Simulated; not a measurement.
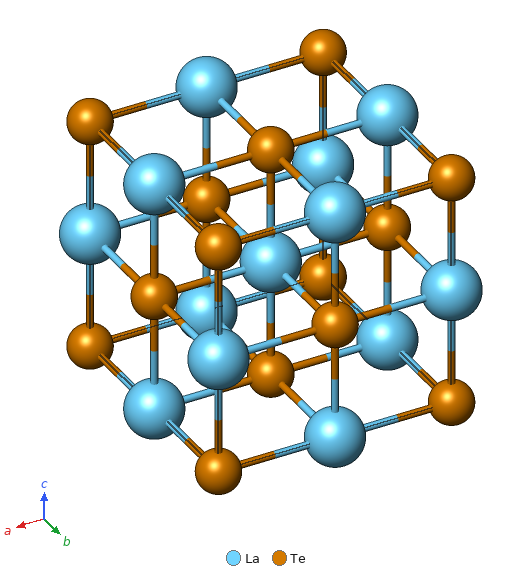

The image is a ball-and-stick drawing of a crystal, viewed from a general direction. The conventional unit cell is outlined; an atom on or near a face, edge or corner is repeated at each equivalent position. Cell: a = 6.487 Å, b = 6.487 Å, c = 6.487 Å, α = 90.00°, β = 90.00°, γ = 90.00°.

Formula: LaTe. The lattice is face-centred cubic and the space group Fm-3m (No. 225). Structure type: rock salt (NaCl type). Atoms per cell: 8 (4 La, 4 Te). The La atoms are each bonded to six Te in an octahedral arrangement at about 3.2 Å. Each Te atom is coordinated by six La in an octahedral arrangement at about 3.2 Å. The bonds build a three-dimensional framework.

Source of the structure: a structure type known for this compound. Earlier steps of the study may have refined or changed the cell and positions. A calculation with the program used it as input.

Time and hardware: a run of the PBE single point behind this (2 atoms in its input) took 20 s on 2 threads of Arm Neoverse N1, with a peak memory of 0.41 GiB. The host was shared, so the time is rough. The program was a development build.
